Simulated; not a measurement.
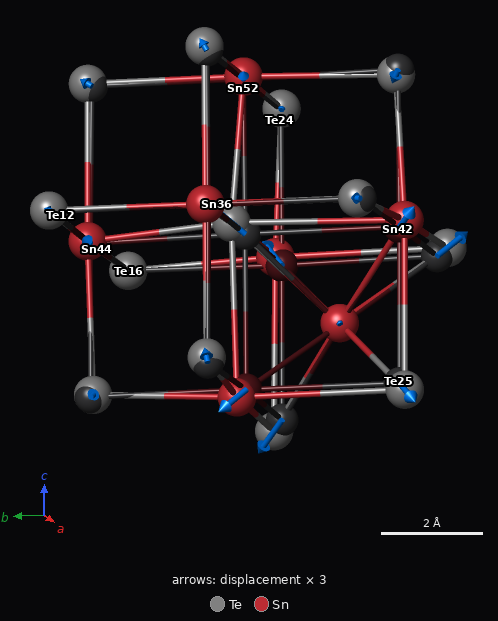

This is a relaxation of a defect cell of composition Te$_{32}$Sn$_{33}$. The starting structure is drawn faded, the final one solid; blue arrows show the displacements, magnified 3 times.

The picture is a ball-and-stick view of the atoms within 5.0 Å of the atom that moves most (axes of the cell of the calculation (origin shifted)), seen from a free direction.

Computed with an electronic-structure code, DFT, PBEsol, PAW, plane waves. Set-up: plane-wave cutoff 420 eV; k-point mesh 1 × 1 × 1; mesh shifted by (0.25, 0.25, 0.25); collinear spin; atoms relaxed in a fixed cell; force threshold 0.03 eV/Å; at most 80 steps.

**Describe the change and its energy.**

The energy falls by 2.846 eV per cell of the calculation in 13 geometry steps. The largest force component goes from 1.7 to 0.0076 eV/Å. A Te atom moves most: 0.36 Å along [−1 1 1]. By element the largest moves are Te 0.36 Å, Sn 0.34 Å. The cell stays as it was. Near-neighbour distances that change, for instance: Sn–Te 3.114 → 3.502 Å, Sn–Te 3.145 → 3.527 Å, Sn–Te 3.168 → 3.526 Å, Sn–Te 2.715 → 3.065 Å. Among the angles between lasting bonds that change: Sn–Te–Sn 90.2° → 98.4°, Sn–Te–Sn 89.8° → 95.4°, Sn–Te–Sn 126.3° → 121.0°.

Time and hardware: the PBEsol relaxation behind this (65 atoms in its input) needed 20 s (wall time) on one NVIDIA GB200 GPU, with 8 threads of Arm Neoverse V2. Launch command: `dft run in.yaml --threads 8 --pin off --max-ram 118750MiB --runs-dir r --events-out ev --progress --plain --backend cuda --devices 0, --max-vram 170GiB`. The host was shared, so the time is rough. The program was a development build.
